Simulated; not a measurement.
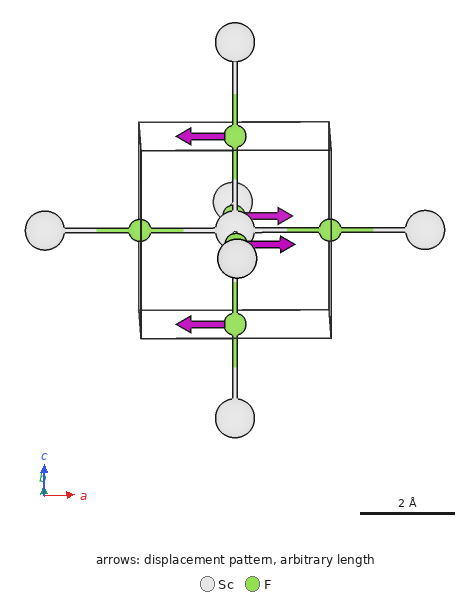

The lowest optical mode of crystalline ScF3 (a generated structure), space group Pm-3m (No. 221), at the zone centre. Displacements are drawn as purple arrows; their common scale and sign are arbitrary. Style: ball-and-stick. Shown: the cell of the calculation, from a free direction.

Level of theory: DFT PBE, scalar-relativistic, plane waves, PAW. Settings: plane-wave cutoff 420 eV; k-point mesh 6 × 6 × 6; occupations fixed; no spin polarisation.

Frequencies are those without the non-analytic (LO–TO) term.

> Is the structure stable against all modes at this point?

Yes: this softest mode has a real frequency, and so have all others here. That speaks for this wave vector alone: the rest of the zone isn't judged here. This is the T₂u mode (triply degenerate; one member of the set is drawn) at 133 cm⁻¹, the lowest optical level, silent by symmetry (neither infrared- nor Raman-active). The Sc atoms stay at rest; atoms of one kind move against one another, with no net shift of their sublattice; the F–Sc bond lengths don't change to first order, so for these it is a bending, tilting or sliding motion.

The PBE phonon run behind this needed 3.6 min (wall time) on one thread of Arm Neoverse V1, with a peak memory of 0.7 GiB. Launch command: `dft run input.yaml --threads 1 --pin off --max-ram 2560MiB --backend cpu --events-out ev --progress --plain --runs-dir out`. The host was shared, so the time is rough. The program was a development build.
